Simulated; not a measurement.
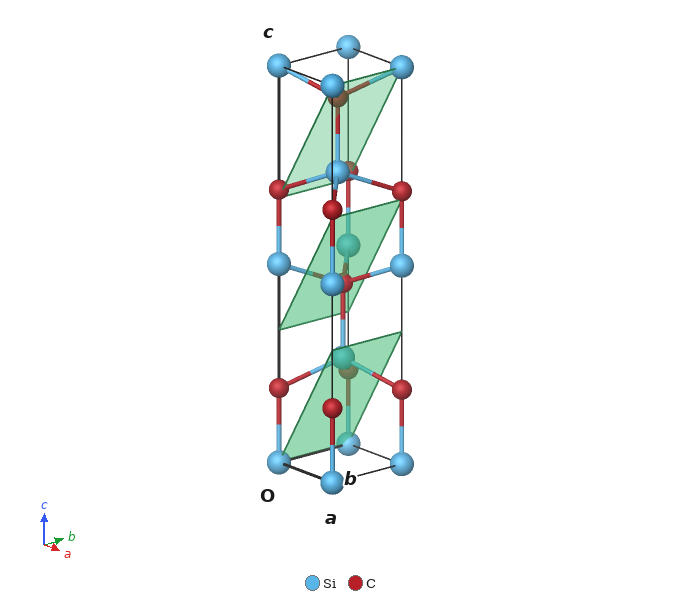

Every member of one family of equally spaced planes, hx + ky + lz = a whole number, that cuts the unit cell is shaded (one member passes through the origin O). Crystal: SiC, the end point of a relaxation with the program, DFT, PBE, plane waves, PAW; the starting structure was generated, so it need not be a known form of this composition. The drawing is computed from the coordinates (standard cell, symmetry found to 0.002 Å).

a = 3.094 Å, b = 3.094 Å, c = 10.129 Å, α = 90.00°, β = 90.00°, γ = 120.00°.

Which (hkl) family is drawn?

Answer. (1 0 −3), in four indices (1 0 −1 −3); the opposite sign names the same planes. The member next to the origin meets the axes a at 1, b never, c at −1/3.

What is the spacing?

Answer. d = 2.099 Å.

Which atoms of the cell lie in these planes (within 0.03 Å)?

Answer. 1 of the 4 Si.

The space group is P6_3mc, No. 186. How many reflections hkl are equivalent to this one (itself included), and does it occur?

Answer. 12 reflections are equivalent in the Laue class 6/mmm. The space group allows the reflection.

The PBE relaxation behind this (8 atoms in its input) took 26 s on 4 threads of Intel Xeon Platinum 8375C (Ice Lake), with a peak memory of 0.48 GiB. Command: `dft run input.yaml --threads 4 --pin off --max-ram 7372MiB --backend cpu --events-out ev --progress --plain --runs-dir out`. The host was shared, and the program was a development build.
